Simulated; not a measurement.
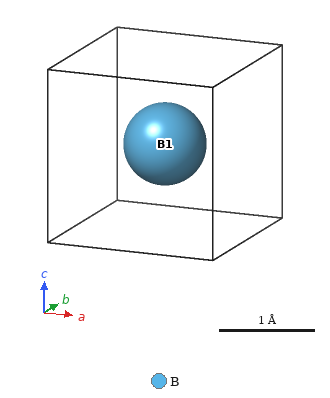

**Figure 1.** The structure of run A (ball-and-stick view of the cell of the calculation, seen slightly off an axis; atoms are numbered from 1 in the order of the input). An atom can appear more than once, as a periodic image. Near neighbours in the periodic cell (some may lie outside the picture): B has 6 B at 1.89 Å.

## B: one change and its effect

System: B (1 atom in the cell).
Method of run A: Kohn-Sham DFT of a periodic cell, PBEsol with D3(BJ), built-in PAW, no spin polarisation.

The structure was built on a prototype by a generator; it need not be a known phase. Text and figures count atoms from 1; the logs count them from 0 in places.

**Input file, run A**
```yaml
crystal:
  lattice:
    - [1.88524, 0.0, 0.0]
    - [0.0, 1.88524, 0.0]
    - [0.0, 0.0, 1.88524]
  atoms:
    - { symbol: B, position: [0.5, 0.5, 0.5] }
hamiltonian:
  xc: pbesol
  pseudopotentials: { kind: paw }
  dispersion: d3bj
kpoints:
  mp_grid: { grid: [14, 14, 14] }
scf:
  occupations: { method: fermi_dirac, width: 0.05 }
output:
  forces: true
  stress: true
  eigenvalues: true
relax:
  f_tol: 0.01
  max_steps: 40
  cell: { stress_tol: 0.05 }
```

Command:
```bash
dft run input.yaml --threads 2 --pin off --max-ram 5632MiB --backend cpu --events-out ev --progress --plain --runs-dir out
```

Hardware: 2 threads of Arm Neoverse V2, 24 GiB of memory available, shared host.

**Output, shortened to warnings, some set-up lines, iterations and results (run A)**
```
Basis set: ecut = 420 eV, 123 PW (Γ), exchange–correlation on 30×30×30 points (8 copies of the dense FFT grid, shifted against one another)
Symmetry: 48 space group operations
k-points: 120 of 2744
Initial density: superposition of atomic densities (neutral atoms: chi_scale 0, normalization atom), corrected by the library's trained network
[...]
SCF iter   1: F=—  HF=-151.766642 eV  |F-HF|=—  |Δ(HF+E_count)|=         —  Δρ=3.28e-3  dr2=3.07e-4  ethr=1.77e-3  ⟨swp⟩=4.4  Hψ=5381  notcnv=0
SCF iter   2: F=—  HF=-151.766535 eV  |F-HF|=—  |Δ(HF+E_count)|=   1.07e-4  Δρ=1.62e-3  dr2=7.33e-5  ethr=1.02e-5  ⟨swp⟩=1.0  Hψ=1680  notcnv=0
SCF iter   3: F=—  HF=-151.766529 eV  |F-HF|=—  |Δ(HF+E_count)|=   5.52e-6  Δρ=1.42e-4  dr2=1.08e-6  ethr=2.44e-6  ⟨swp⟩=1.9  Hψ=904  notcnv=0
SCF iter   4: F=—  HF=-151.766529 eV  |F-HF|=—  |Δ(HF+E_count)|=   3.72e-7  Δρ=5.05e-5  dr2=1.29e-7  ethr=3.60e-8  ⟨swp⟩=1.0  Hψ=753  notcnv=0
SCF iter   5: F=-151.766529 eV  HF=-151.766529 eV  |F-HF|=4.83e-10  |Δ(HF+E_count)|=   2.96e-8  Δρ=5.12e-6  dr2=1.39e-9  ethr=4.30e-9  ⟨swp⟩=1.5  Hψ=823  notcnv=0
[... 18 lines ...]
SCF iter   2: F=—  HF=-151.770327 eV  |F-HF|=—  |Δ(HF+E_count)|=   1.25e-6  Δρ=3.17e-5  dr2=7.79e-9  ethr=1.25e-9  ⟨swp⟩=1.1  Hψ=734  notcnv=0
SCF iter   3: F=—  HF=-151.770327 eV  |F-HF|=—  |Δ(HF+E_count)|=   1.56e-8  Δρ=1.86e-6  dr2=2.21e-11  ethr=2.60e-10  ⟨swp⟩=1.7  Hψ=848  notcnv=0
SCF iter   4: F=-151.770327 eV  HF=-151.770327 eV  |F-HF|=5.68e-14  |Δ(HF+E_count)|=  6.07e-11  Δρ=6.91e-8  dr2=1.80e-13  ethr=1.00e-12  ⟨swp⟩=4.0  Hψ=1633  notcnv=0
SCF 5 converged in 4 iterations: F = -151.770327 eV  dr2 = 1.80e-13
relax step   5: F+E_penalty+E_count = -151.77032660 eV  Δ(F+E_penalty+E_count) = +2.899e-4 eV  max|allowed force component| = 0.000e0 eV/Å  Δτ_max = 0.0000 Å  P = -0.038 GPa  …
basis re-selected at this cell: Δ(F+E_penalty+E_count) = +2.899e-4 eV, ΔP = -0.036 GPa vs the last step (what re-selecting the basis moved, of the pressure what is left beyond the Pulay correction that the steps carried, after the strain that the cell walked since its last selection, with what the …
SCF converged after 4 iterations
Free energy (F): -151.770327 eV
Harris-Foulkes:  -151.770327 eV  (|F-HF|=5.68e-14)
Internal energy: -151.765766 eV  (E = F + TS)
E sigma→0 (E₀):  -151.768046 eV
Entropy (-TS):   -0.004560 eV (-4.560 meV/atom)
Fermi energy:    10.751854 eV
--- Per-component energies (eV) ---
  E_band       = 14.422710
  E_kinetic    = 47.374969
  E_local      = -6.554145  (includes V_loc(G=0)·N_el)
  E_nonlocal   = 12.318614
  E_hartree    = 0.939462
  E_xc         = -31.896014
  E_vxc        = -37.995323  (∫ρ·V_xc dr)
  E_paw        = -75.374037  (= ΣΔE_a)
  E_vpaw       = -2.600326  (= ΣTr[D̂ρ^β])
  E_aug_tail   = -0.000003  (compensation charges beyond the density's cutoff)
  E_ewald      = -98.419997
  E_disp       = -0.169326  (pairwise vdW)
  E_core_change = 0.014711  (= ΣΔE_core)
  E_smearing   = -0.004560  (= −TS)
  E_closure    = 0.000000  (closes the sum)
  Σ components = -151.770327   (vs F -151.770327, Δ=0.00e0)
--- Forces (eV/Å), atoms counted from 1 ---
  atom   1  B     -0.00000000     0.00000000     0.00000000
  max |Σ_I F_I| component: 6.57e-32 eV/Å
--- Stress (GPa, compression-positive) ---
       -0.037599       0.000000      -0.000000
        0.000000      -0.037599      -0.000000
       -0.000000      -0.000000      -0.037599
  P = ⅓ Tr σ = -0.0376 GPa (-0.376 kbar)
--- Relaxed structure (4 steps of the walk, 4 accepted, 1 SCFs on fresh bases) ---
  F+E_penalty+E_count = -151.77032660 eV   max|allowed force component| = 0.000e0 eV/Å   (the final SCF, on the basis selected at the relaxed cell)
  cell:  # Å, volume = 6.5186 Å³
    - [1.8680385708636245, -6.419766481290787e-33, -1.9901276092001435e-33]
    - [-6.419766481290787e-33, 1.8680385708636245, -6.419766481290786e-35]
    - [-1.925929944387236e-33, -6.419766481290786e-35, 1.8680385708636245]
  atoms:
    - { symbol: B, position: [0.5, 0.5, 0.5] }
```

The input of run B differs as follows (lines with − go, lines with + come):
```diff
-  dispersion: d3bj
```

Predict how the results change.

The total energies belong to different models, so their difference says nothing on which is more stable or more accurate. The volume per atom goes from 6.52 to 6.63 Å³. The SCF takes 15 iterations over all geometry steps against 18.

**Output, shortened to warnings, some set-up lines, iterations and results (run B)**
```
Basis set: ecut = 420 eV, 123 PW (Γ), exchange–correlation on 30×30×30 points (8 copies of the dense FFT grid, shifted against one another)
Symmetry: 48 space group operations
k-points: 120 of 2744
Initial density: superposition of atomic densities (neutral atoms: chi_scale 0, normalization atom), corrected by the library's trained network
[...]
SCF iter   1: F=—  HF=-151.601953 eV  |F-HF|=—  |Δ(HF+E_count)|=         —  Δρ=3.28e-3  dr2=3.07e-4  ethr=1.77e-3  ⟨swp⟩=4.4  Hψ=5381  notcnv=0
SCF iter   2: F=—  HF=-151.601845 eV  |F-HF|=—  |Δ(HF+E_count)|=   1.07e-4  Δρ=1.62e-3  dr2=7.33e-5  ethr=1.02e-5  ⟨swp⟩=1.0  Hψ=1680  notcnv=0
SCF iter   3: F=—  HF=-151.601840 eV  |F-HF|=—  |Δ(HF+E_count)|=   5.52e-6  Δρ=1.42e-4  dr2=1.08e-6  ethr=2.44e-6  ⟨swp⟩=1.9  Hψ=904  notcnv=0
SCF iter   4: F=—  HF=-151.601839 eV  |F-HF|=—  |Δ(HF+E_count)|=   3.72e-7  Δρ=5.05e-5  dr2=1.29e-7  ethr=3.60e-8  ⟨swp⟩=1.0  Hψ=753  notcnv=0
SCF iter   5: F=-151.601839 eV  HF=-151.601839 eV  |F-HF|=4.83e-10  |Δ(HF+E_count)|=   2.96e-8  Δρ=5.12e-6  dr2=1.39e-9  ethr=4.30e-9  ⟨swp⟩=1.5  Hψ=823  notcnv=0
[... 13 lines ...]
SCF iter   1: F=—  HF=-151.602433 eV  |F-HF|=—  |Δ(HF+E_count)|=         —  Δρ=2.51e-5  dr2=5.37e-9  ethr=4.48e-8  ⟨swp⟩=2.0  Hψ=7353  notcnv=0
SCF iter   2: F=—  HF=-151.602432 eV  |F-HF|=—  |Δ(HF+E_count)|=   1.64e-6  Δρ=1.26e-5  dr2=1.31e-9  ethr=1.79e-10  ⟨swp⟩=1.6  Hψ=810  notcnv=0
SCF iter   3: F=-151.602432 eV  HF=-151.602432 eV  |F-HF|=6.25e-13  |Δ(HF+E_count)|=   2.29e-9  Δρ=2.19e-7  dr2=4.71e-13  ethr=1.00e-12  ⟨swp⟩=3.8  Hψ=2332  notcnv=0
SCF 4 converged in 3 iterations: F = -151.602432 eV  dr2 = 4.71e-13
relax step   4: F+E_penalty+E_count = -151.60243175 eV  Δ(F+E_penalty+E_count) = +1.010e-4 eV  max|allowed force component| = 0.000e0 eV/Å  Δτ_max = 0.0000 Å  P = +0.002 GPa  …
basis re-selected at this cell: Δ(F+E_penalty+E_count) = +1.010e-4 eV, ΔP = -0.014 GPa vs the last step (what re-selecting the basis moved, of the pressure what is left beyond the Pulay correction that the steps carried, after the strain that the cell walked since its last selection, with what the …
SCF converged after 3 iterations
Free energy (F): -151.602432 eV
Harris-Foulkes:  -151.602432 eV  (|F-HF|=6.25e-13)
Internal energy: -151.597810 eV  (E = F + TS)
E sigma→0 (E₀):  -151.600121 eV
Entropy (-TS):   -0.004622 eV (-4.622 meV/atom)
Fermi energy:    10.527488 eV
--- Per-component energies (eV) ---
  E_band       = 13.933749
  E_kinetic    = 46.965700
  E_local      = -6.827888  (includes V_loc(G=0)·N_el)
  E_nonlocal   = 12.283552
  E_hartree    = 0.961572
  E_xc         = -31.765968
  E_vxc        = -37.828196  (∫ρ·V_xc dr)
  E_paw        = -75.356096  (= ΣΔE_a)
  E_vpaw       = -2.582560  (= ΣTr[D̂ρ^β])
  E_aug_tail   = -0.000003  (compensation charges beyond the density's cutoff)
  E_ewald      = -97.873388
  E_core_change = 0.014711  (= ΣΔE_core)
  E_smearing   = -0.004622  (= −TS)
  E_closure    = 0.000000  (closes the sum)
  Σ components = -151.602432   (vs F -151.602432, Δ=0.00e0)
--- Forces (eV/Å), atoms counted from 1 ---
  atom   1  B      0.00000000     0.00000000     0.00000000
  max |Σ_I F_I| component: 1.64e-31 eV/Å
--- Stress (GPa, compression-positive) ---
        0.001836      -0.000000       0.000000
       -0.000000       0.001836       0.000000
        0.000000       0.000000       0.001836
  P = ⅓ Tr σ = 0.0018 GPa (0.018 kbar)
--- Relaxed structure (3 steps of the walk, 3 accepted, 1 SCFs on fresh bases) ---
  F+E_penalty+E_count = -151.60243175 eV   max|allowed force component| = 0.000e0 eV/Å   (the final SCF, on the basis selected at the relaxed cell)
  cell:  # Å, volume = 6.6285 Å³
    - [1.8784712891713136, -4.1728482128390106e-33, 6.419766481290786e-35]
    - [-4.1728482128390106e-33, 1.8784712891713136, 0.0]
    - [6.419766481290786e-35, 0.0, 1.8784712891713136]
  atoms:
    - { symbol: B, position: [0.5, 0.5, 0.5] }
```

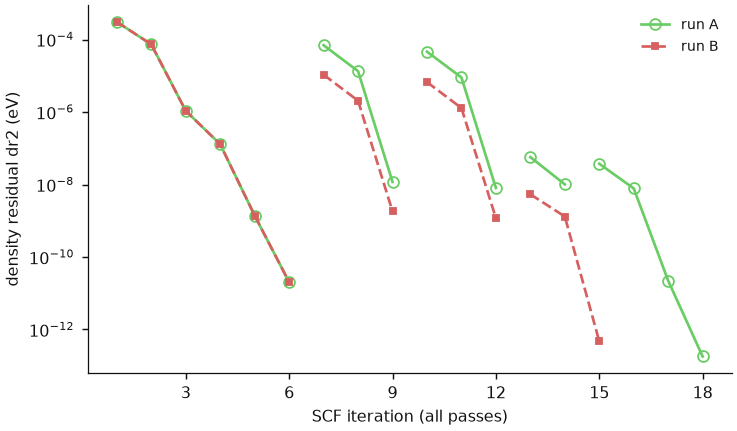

**Figure 2.** Convergence of the two runs: density residual dr2 against the SCF iteration. A break in a curve parts two SCF passes. Run A takes 18 iterations in all, and run B takes 15.

**The two runs side by side**

```csv
quantity,run A,run B
outcome,converged,converged
free energy per atom (eV),−151.7703,−151.6024
"energy per atom, smearing taken to zero (eV)",−151.7680,−151.6001
gap on the mesh (eV),0.00,0.00
pressure (GPa),−0.04,0.00
volume per atom (Å³),6.52,6.63
largest force (eV/Å),0.000,0.000
SCF iterations,18,15
irreducible k-points,120,120
wall time (shared host),1.5 s,1.2 s
```
